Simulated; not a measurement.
Geometry relaxation, with input and output: SiO$_{2}$ (part 4 of 4)

Continued. System: SiO$_{2}$ (C2/m, 36 atoms in the cell). Method: DFT, PBE, plane-wave PAW, default files, scalar-relativistic, no spin polarisation; cutoff 420 eV, 3×3×3 k-mesh, Fermi–Dirac smearing of 0.02 eV. It belongs to a series of runs on one base structure; here: x stretched by -4 %, ions relaxed.

## Trajectory as extended XYZ, continued
```
36
Lattice="6.5266 3.9251 4.9453 -6.5266 3.9251 4.9453 0.0000 -7.8502 4.9453" Properties=species:S:1:pos:R:3:forces:R:3 step=4 energy=-21288.22226
Si    1.5664   -5.0523    6.4512    0.0321  -0.0780  -0.0277
Si   -4.9310    1.1278    6.4761    0.0614  -0.0187   0.0162
Si    3.5828    3.9235    6.4848   -0.0251   0.0502  -0.0154
Si   -4.9310   -1.1278    8.3599    0.0614   0.0187  -0.0162
Si    1.5664    5.0523    8.3848    0.0321   0.0780   0.0277
Si    3.5828   -3.9235    8.3512   -0.0251  -0.0502   0.0154
Si   -1.5664    5.0523    8.3848   -0.0321   0.0780   0.0277
Si    4.9310   -1.1278    8.3599   -0.0614   0.0187  -0.0162
Si   -3.5828   -3.9235    8.3512    0.0251  -0.0502   0.0154
Si    4.9310    1.1278    6.4761   -0.0614  -0.0187   0.0162
Si   -1.5664   -5.0523    6.4512   -0.0321  -0.0780  -0.0277
Si   -3.5828    3.9235    6.4848    0.0251   0.0502  -0.0154
O     1.9734   -4.6571    4.9360    0.0728  -0.0441   0.0144
O    -4.5531    0.7320    4.9547    0.0728   0.0441  -0.0144
O     3.0847    3.9251    4.9453    0.0494   0.0000   0.0000
O     4.5531    0.7320    4.9547   -0.0728   0.0441  -0.0144
O    -1.9734   -4.6571    4.9360   -0.0728  -0.0441   0.0144
O    -3.0847    3.9251    4.9453   -0.0494   0.0000   0.0000
O    -1.9718   -1.2611   13.0078    0.0163  -0.0082  -0.0891
O     0.0000    2.7416   13.0923    0.0000   0.0002   0.0812
O     1.9718   -1.2611   13.0078   -0.0163  -0.0082  -0.0891
O     0.0000   -2.7416    1.7437    0.0000  -0.0002  -0.0812
O    -1.9718    1.2611    1.8282    0.0163   0.0082   0.0891
O     1.9718    1.2611    1.8282   -0.0163   0.0082   0.0891
O    -4.3733    2.5825    6.8754   -0.0321  -0.0399   0.0184
O     0.0000   -4.9134    6.7127    0.0000   0.1180  -0.0665
O     4.3733    2.5825    6.8754    0.0321  -0.0399   0.0184
O    -4.3733   -2.5825    7.9606   -0.0321   0.0399  -0.0184
O     4.3733   -2.5825    7.9606    0.0321   0.0399  -0.0184
O     0.0000    4.9134    8.1233    0.0000  -0.1180   0.0665
O    -2.2710    3.9900    7.4096    0.0230  -0.0518  -0.0465
O    -2.2710   -3.9900    7.4263    0.0230   0.0518   0.0465
O     4.2538    0.0000    7.4180    0.0666   0.0000   0.0000
O     2.2710   -3.9900    7.4263   -0.0230   0.0518   0.0465
O     2.2710    3.9900    7.4096   -0.0230  -0.0518  -0.0465
O    -4.2538    0.0000    7.4180   -0.0666   0.0000   0.0000
36
Lattice="6.5266 3.9251 4.9453 -6.5266 3.9251 4.9453 0.0000 -7.8502 4.9453" Properties=species:S:1:pos:R:3:forces:R:3 step=5 energy=-21288.36339
Si    1.5860   -5.0200    6.4669    0.0116  -0.0476  -0.0192
Si   -4.9186    1.1104    6.4412   -0.0632   0.0086   0.0140
Si    3.6519    3.9285    6.5062   -0.0076   0.0610  -0.0808
Si   -4.9186   -1.1104    8.3947   -0.0632  -0.0086  -0.0140
Si    1.5860    5.0200    8.3691    0.0116   0.0476   0.0192
Si    3.6519   -3.9285    8.3297   -0.0076  -0.0610   0.0808
Si   -1.5860    5.0200    8.3691   -0.0116   0.0476   0.0192
Si    4.9186   -1.1104    8.3947    0.0632  -0.0086  -0.0140
Si   -3.6519   -3.9285    8.3297    0.0076  -0.0610   0.0808
Si    4.9186    1.1104    6.4412    0.0632   0.0086   0.0140
Si   -1.5860   -5.0200    6.4669   -0.0116  -0.0476  -0.0192
Si   -3.6519    3.9285    6.5062    0.0076   0.0610  -0.0808
O     2.0986   -4.6955    4.9582    0.0129  -0.0619   0.0190
O    -4.4280    0.7704    4.9324    0.0129   0.0619  -0.0190
O     3.2155    3.9251    4.9453    0.0891   0.0000   0.0000
O     4.4280    0.7704    4.9324   -0.0129   0.0619  -0.0190
O    -2.0986   -4.6955    4.9582   -0.0129  -0.0619   0.0190
O    -3.2155    3.9251    4.9453   -0.0891   0.0000   0.0000
O    -1.9498   -1.2930   12.9236    0.0473   0.0151  -0.0411
O     0.0000    2.8729   13.2432    0.0000   0.0170   0.1732
O     1.9498   -1.2930   12.9236   -0.0473   0.0151  -0.0411
O     0.0000   -2.8729    1.5927    0.0000  -0.0170  -0.1732
O    -1.9498    1.2930    1.9123    0.0473  -0.0151   0.0411
O     1.9498    1.2930    1.9123   -0.0473  -0.0151   0.0411
O    -4.4901    2.6043    6.8871    0.0781  -0.0702   0.0560
O     0.0000   -4.8232    6.6136    0.0000   0.1160  -0.0804
O     4.4901    2.6043    6.8871   -0.0781  -0.0702   0.0560
O    -4.4901   -2.6043    7.9489    0.0781   0.0702  -0.0560
O     4.4901   -2.6043    7.9489   -0.0781   0.0702  -0.0560
O     0.0000    4.8232    8.2223    0.0000  -0.1160   0.0804
O    -2.2918    3.9599    7.3773    0.0466  -0.0041  -0.0057
O    -2.2918   -3.9599    7.4586    0.0466   0.0041   0.0057
O     4.2519    0.0000    7.4180    0.0425   0.0000   0.0000
O     2.2918   -3.9599    7.4586   -0.0466   0.0041   0.0057
O     2.2918    3.9599    7.3773   -0.0466  -0.0041  -0.0057
O    -4.2519    0.0000    7.4180   -0.0425   0.0000   0.0000
36
Lattice="6.5266 3.9251 4.9453 -6.5266 3.9251 4.9453 0.0000 -7.8502 4.9453" Properties=species:S:1:pos:R:3:forces:R:3 step=6 energy=-21288.45858
Si    1.5778   -5.0304    6.4708    0.0389   0.0029  -0.0141
Si   -4.9155    1.1209    6.4262    0.0134  -0.0012   0.0158
Si    3.7053    3.9376    6.5235    0.0180   0.0147  -0.0073
Si   -4.9155   -1.1209    8.4098    0.0134   0.0012  -0.0158
Si    1.5778    5.0304    8.3652    0.0389  -0.0029   0.0141
Si    3.7053   -3.9376    8.3125    0.0180  -0.0147   0.0073
Si   -1.5778    5.0304    8.3652   -0.0389  -0.0029   0.0141
Si    4.9155   -1.1209    8.4098   -0.0134   0.0012  -0.0158
Si   -3.7053   -3.9376    8.3125   -0.0180  -0.0147   0.0073
Si    4.9155    1.1209    6.4262   -0.0134  -0.0012   0.0158
Si   -1.5778   -5.0304    6.4708   -0.0389   0.0029  -0.0141
Si   -3.7053    3.9376    6.5235   -0.0180   0.0147  -0.0073
O     2.1618   -4.7680    4.9701   -0.0016  -0.0033   0.0174
O    -4.3648    0.8429    4.9205   -0.0016   0.0033  -0.0174
O     3.3460    3.9251    4.9453    0.0103   0.0000   0.0000
O     4.3648    0.8429    4.9205    0.0016   0.0033  -0.0174
O    -2.1618   -4.7680    4.9701    0.0016  -0.0033   0.0174
O    -3.3460    3.9251    4.9453   -0.0103   0.0000   0.0000
O    -1.8522   -1.2693   12.8861    0.0134   0.0185   0.0011
O     0.0000    2.8747   13.3625    0.0000   0.0155  -0.0081
O     1.8522   -1.2693   12.8861   -0.0134   0.0185   0.0011
O     0.0000   -2.8747    1.4735    0.0000  -0.0155   0.0081
O    -1.8522    1.2693    1.9499    0.0134  -0.0185  -0.0011
O     1.8522    1.2693    1.9499   -0.0134  -0.0185  -0.0011
O    -4.4769    2.5857    6.9556    0.0139  -0.0103   0.0074
O     0.0000   -4.7135    6.5346    0.0000  -0.0108   0.0310
O     4.4769    2.5857    6.9556   -0.0139  -0.0103   0.0074
O    -4.4769   -2.5857    7.8804    0.0139   0.0103  -0.0074
O     4.4769   -2.5857    7.8804   -0.0139   0.0103  -0.0074
O     0.0000    4.7135    8.3014    0.0000   0.0108  -0.0310
O    -2.3089    4.0195    7.3386   -0.0032  -0.0083   0.0027
O    -2.3089   -4.0195    7.4974   -0.0032   0.0083  -0.0027
O     4.2970    0.0000    7.4180   -0.0018   0.0000   0.0000
O     2.3089   -4.0195    7.4974    0.0032   0.0083  -0.0027
O     2.3089    4.0195    7.3386    0.0032  -0.0083   0.0027
O    -4.2970    0.0000    7.4180    0.0018   0.0000   0.0000
36
Lattice="6.5266 3.9251 4.9453 -6.5266 3.9251 4.9453 0.0000 -7.8502 4.9453" Properties=species:S:1:pos:R:3:forces:R:3 step=7 energy=-21288.46034
Si    1.5763   -5.0302    6.4746   -0.0043   0.0060  -0.0043
Si   -4.9154    1.1188    6.4273   -0.0022   0.0032  -0.0004
Si    3.7165    3.9384    6.5244    0.0031   0.0040   0.0008
Si   -4.9154   -1.1188    8.4087   -0.0022  -0.0032   0.0004
Si    1.5763    5.0302    8.3614   -0.0043  -0.0060   0.0043
Si    3.7165   -3.9384    8.3116    0.0031  -0.0040  -0.0008
Si   -1.5763    5.0302    8.3614    0.0043  -0.0060   0.0043
Si    4.9154   -1.1188    8.4087    0.0022  -0.0032   0.0004
Si   -3.7165   -3.9384    8.3116   -0.0031  -0.0040  -0.0008
Si    4.9154    1.1188    6.4273    0.0022   0.0032  -0.0004
Si   -1.5763   -5.0302    6.4746    0.0043   0.0060  -0.0043
Si   -3.7165    3.9384    6.5244   -0.0031   0.0040   0.0008
O     2.1570   -4.7712    4.9722    0.0005   0.0006   0.0035
O    -4.3696    0.8461    4.9184    0.0005  -0.0006  -0.0035
O     3.3622    3.9251    4.9453    0.0005   0.0000   0.0000
O     4.3696    0.8461    4.9184   -0.0005  -0.0006  -0.0035
O    -2.1570   -4.7712    4.9722   -0.0005   0.0006   0.0035
O    -3.3622    3.9251    4.9453   -0.0005   0.0000   0.0000
O    -1.8359   -1.2658   12.8853    0.0004   0.0051   0.0012
O     0.0000    2.8834   13.3577    0.0000  -0.0009   0.0051
O     1.8359   -1.2658   12.8853   -0.0004   0.0051   0.0012
O     0.0000   -2.8834    1.4783    0.0000   0.0009  -0.0051
O    -1.8359    1.2658    1.9506    0.0004  -0.0051  -0.0012
O     1.8359    1.2658    1.9506   -0.0004  -0.0051  -0.0012
O    -4.4779    2.5823    6.9606   -0.0015  -0.0039  -0.0007
O     0.0000   -4.7023    6.5498    0.0000   0.0000   0.0015
O     4.4779    2.5823    6.9606    0.0015  -0.0039  -0.0007
O    -4.4779   -2.5823    7.8754   -0.0015   0.0039   0.0007
O     4.4779   -2.5823    7.8754    0.0015   0.0039   0.0007
O     0.0000    4.7023    8.2862    0.0000   0.0000  -0.0015
O    -2.3191    4.0261    7.3369    0.0025   0.0022   0.0028
O    -2.3191   -4.0261    7.4991    0.0025  -0.0022  -0.0028
O     4.2913    0.0000    7.4180   -0.0009   0.0000   0.0000
O     2.3191   -4.0261    7.4991   -0.0025  -0.0022  -0.0028
O     2.3191    4.0261    7.3369   -0.0025   0.0022   0.0028
O    -4.2913    0.0000    7.4180    0.0009   0.0000   0.0000
```

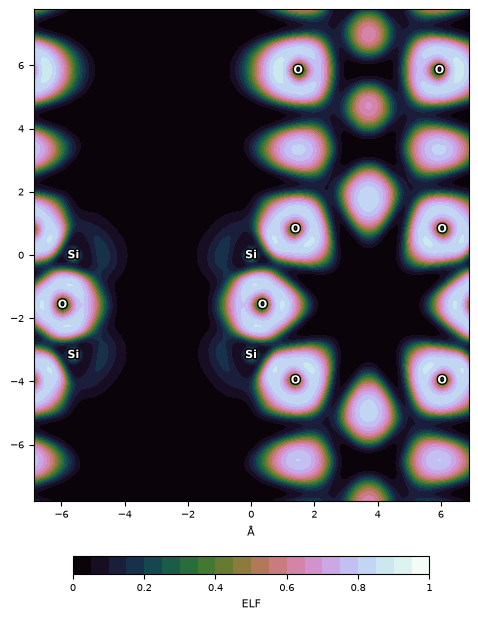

*Electron localisation function on the (101̄) plane of the conventional cell.*

Atoms in the plane: Si and O. Si–O (1.62 Å): the ELF peaks at about 0.85 between the atoms, which marks a polar covalent bond. The plotted fields are those of the smooth pseudo-waves, so they aren't physical inside the PAW spheres.

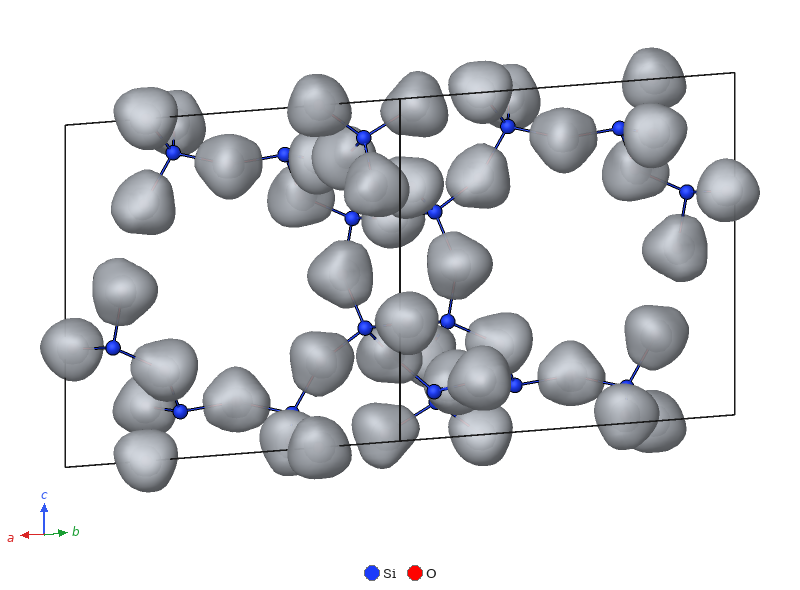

*Isosurface of the electron localisation function at 0.75 (grey), seen along [110]. Core shells and regions of very low density are left out. Sticks mark near contacts. The outline is the cell set on symmetry axes.*



The run was set up as follows.

## The input
```yaml
crystal:
  lattice:
    - [6.5265589159, 3.9251151531, 4.9453227949]
    - [-6.5265589159, 3.9251151531, 4.9453227949]
    - [0.0, -7.8502303062, 4.9453227949]
  atoms:
    - { symbol: Si, position: [0.3342762193, 0.1054204825, 0.8752381862] }
    - { symbol: Si, position: [0.1054204825, 0.8752381862, 0.3342762193] }
    - { symbol: Si, position: [0.8752381862, 0.3342762193, 0.1054204825] }
    - { symbol: Si, position: [0.1247618138, 0.8945795175, 0.6657237807] }
    - { symbol: Si, position: [0.8945795175, 0.6657237807, 0.1247618138] }
    - { symbol: Si, position: [0.6657237807, 0.1247618138, 0.8945795175] }
    - { symbol: Si, position: [0.6657237807, 0.8945795175, 0.1247618138] }
    - { symbol: Si, position: [0.8945795175, 0.1247618138, 0.6657237807] }
    - { symbol: Si, position: [0.1247618138, 0.6657237807, 0.8945795175] }
    - { symbol: Si, position: [0.8752381862, 0.1054204825, 0.3342762193] }
    - { symbol: Si, position: [0.1054204825, 0.3342762193, 0.8752381862] }
    - { symbol: Si, position: [0.3342762193, 0.8752381862, 0.1054204825] }
    - { symbol: O, position: [0.2631181805, 0.0, 0.7368818195] }
    - { symbol: O, position: [0.0, 0.7368818195, 0.2631181805] }
    - { symbol: O, position: [0.7368818195, 0.2631181805, 0.0] }
    - { symbol: O, position: [0.7368818195, 0.0, 0.2631181805] }
    - { symbol: O, position: [0.0, 0.2631181805, 0.7368818195] }
    - { symbol: O, position: [0.2631181805, 0.7368818195, 0.0] }
    - { symbol: O, position: [0.6744800195, 0.9761431857, 0.9761431857] }
    - { symbol: O, position: [0.9761431857, 0.9761431857, 0.6744800195] }
    - { symbol: O, position: [0.9761431857, 0.6744800195, 0.9761431857] }
    - { symbol: O, position: [0.0238568143, 0.0238568143, 0.3255199805] }
    - { symbol: O, position: [0.0238568143, 0.3255199805, 0.0238568143] }
    - { symbol: O, position: [0.3255199805, 0.0238568143, 0.0238568143] }
    - { symbol: O, position: [0.2518120148, 0.8933184751, 0.2518120148] }
    - { symbol: O, position: [0.2518120148, 0.2518120148, 0.8933184751] }
    - { symbol: O, position: [0.8933184751, 0.2518120148, 0.2518120148] }
    - { symbol: O, position: [0.1066815249, 0.7481879852, 0.7481879852] }
    - { symbol: O, position: [0.7481879852, 0.1066815249, 0.7481879852] }
    - { symbol: O, position: [0.7481879852, 0.7481879852, 0.1066815249] }
    - { symbol: O, position: [0.5, 0.8469655168, 0.1530344832] }
    - { symbol: O, position: [0.1530344832, 0.5, 0.8469655168] }
    - { symbol: O, position: [0.8469655168, 0.1530344832, 0.5] }
    - { symbol: O, position: [0.5, 0.1530344832, 0.8469655168] }
    - { symbol: O, position: [0.8469655168, 0.5, 0.1530344832] }
    - { symbol: O, position: [0.1530344832, 0.8469655168, 0.5] }
kpoints:
  mp_grid: { grid: [3, 3, 3] }
scf:
  occupations: { method: fermi_dirac, width: 0.02 }
hamiltonian:
  xc: pbe
  pseudopotentials: { kind: paw }
output:
  forces: true
  stress: true
  populations: true
  efg: { quadrupole_moments_barn: { O: -0.02558 }, contact_densities: true }
  write_density: true
  write_potential: true
  elf: true
  volumetric_format: npy
relax:
  f_tol: 0.02
  max_steps: 60
```

Launched with:
```bash
dft run input.yaml --threads 4 --pin off --max-ram 8192MiB --backend cpu --events-out ev --progress --plain --runs-dir out
```

## Summary

| quantity | value |
| --- | --- |
| outcome | converged |
| space group (tolerance 0.01 Å) | C2/m (12) |
| electrons treated | 192 |
| free energy | −21288.4603 eV |
| Fermi energy | 1.198 eV |
| gap on the k-point mesh | 5.80 eV |
| pressure | 1.69 GPa |
| final volume | 760.12 Å³ |
| field gradient V_zz (10²¹ V/m²) | Si −0.80, Si 1.12, Si 1.01, Si 1.12, Si −0.80, Si 1.01, Si −0.80, Si 1.12 (the first 8 of 36 sites) |
| largest force (length of the vector) at the end | 0.009 eV/Å |
| final cell | a = 9.081 Å, b = 9.081 Å, c = 9.278 Å, α = 94.33°, β = 94.33°, γ = 91.90° |
| hardware | 4 threads of Arm Neoverse V2, 24 GiB of memory available, shared host |
| wall time | 2.1 min (CPU time 8.4 min) |
| peak memory | 2.7 GiB |

## Notes

The program warns: the SCF threshold is looser than advised for the printed stress; the exchange-correlation potential is rough where the density is thin.
